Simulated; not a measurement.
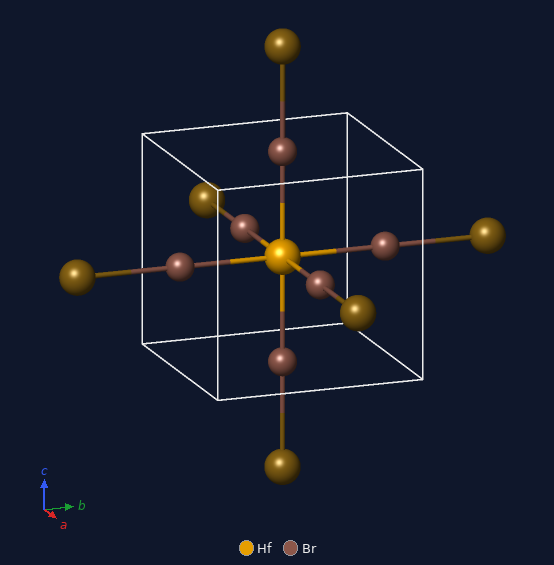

The crystal in a ball-and-stick representation, seen slightly off an axis. The parallelepiped is the unit cell. The first bonded neighbours in the surrounding cells are also shown, in fainter colours. Cell: a = 5.28 Å, b = 5.28 Å, c = 5.28 Å, α = 89.97°, β = 89.97°, γ = 90.03°.

Origin of the cell: a random cell made by a generator, so it need not be a real form of the compound. Earlier steps of the study, as a rule a relaxation of our own, may have changed the cell and positions, so they can lie some per cent off the listed ones. It went into a calculation with the program.

### What is this?

The material is HfBr3. Within 0.01 Å the space group is Pm-3m (No. 221), primitive cubic: ReO₃ type. Cell content 1 Hf, 3 Br; Z = 1. Hf is surrounded by six Br in an octahedral arrangement at about 2.6 Å. Br is coordinated by two Hf in a linear arrangement at about 2.6 Å. The bonds build a three-dimensional framework.

The numbers come from DFT PBE, scalar-relativistic, plane waves, PAW, using an energy cutoff of 420 eV, k-points about 0.10 Å⁻¹ apart, Gaussian smearing of 0.1 eV, no spin polarisation.

### How large a gap does the method give, if there is one?

No gap: in this calculation bands cross the Fermi level.

### How are the electrons shared out in a Bader analysis?

Hf +1.88 e; Br -0.63 e.

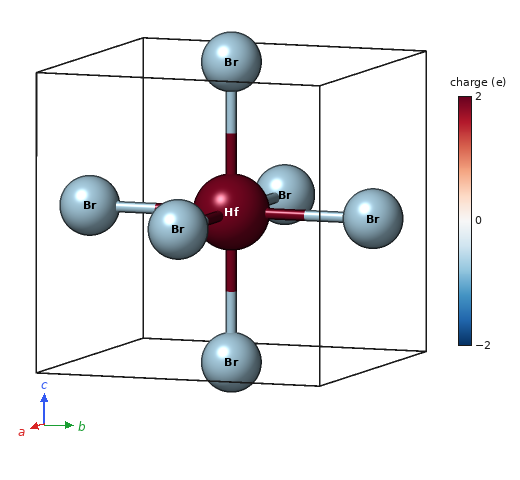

The atoms coloured by those charges. The run's cell of 4 atoms is drawn, so axes and origin can differ from the first picture.

### Is this the optimised geometry for these settings?

Yes. All forces vanish to within 0.01 eV/Å. The pressure is 0.0 GPa, close to zero.

Cost: the PBE single point behind this (4 atoms in its input) took 5.8 min of wall time on one thread of Intel Xeon at 2.5 GHz (Skylake/Cascade Lake), with a peak memory of 1.3 GiB. The command was `dft run input.yaml --threads 1 --pin off --max-ram 2560MiB --backend cpu --events-out ev --progress --plain --runs-dir out`. The host was shared with other jobs. The program was a development build.
